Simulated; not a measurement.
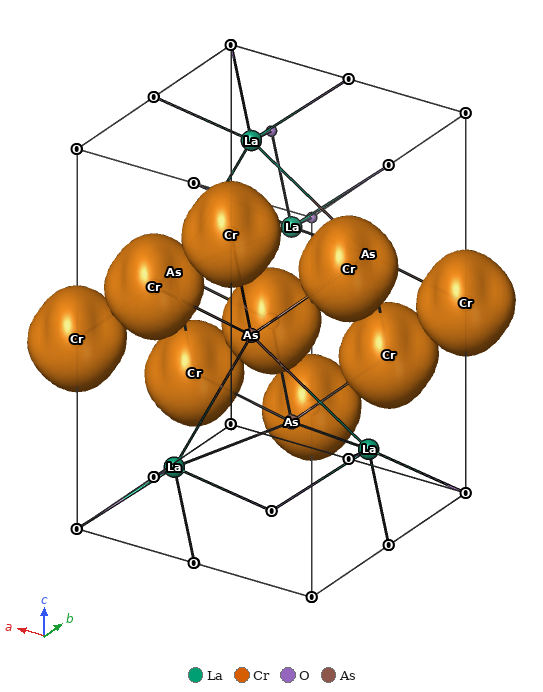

Figure 1: LaCrAsO. Isosurfaces of the magnetisation density (up minus down) at +0.1 (orange) and −0.1 e/Å³ (purple), seen at an oblique angle. Sticks mark near contacts.

Space group P4/nmm; a generated structure, not necessarily the stable one; spin-polarised.

These are results of an electronic-structure code, DFT PBEsol, scalar-relativistic, plane waves, PAW, not measurements.

Q: Describe the spin distribution.

A: The largest spin moments sit on Cr: +2.0 μB (×4) in one cell of 16 atoms, with smaller moments on other sites: As (up to −0.06 μB): parallel moments (a ferromagnetic arrangement) in this solution. The cell of the calculation (16 atoms) carries 9.1 μB of net spin moment. Only one sign reaches the isovalue.

The PBEsol single point behind this (16 atoms in its input) needed 23 s of wall time on 8 threads of Arm Neoverse V2, with a peak memory of 2.2 GiB. The host was shared, so the time is rough. The program was a development build.
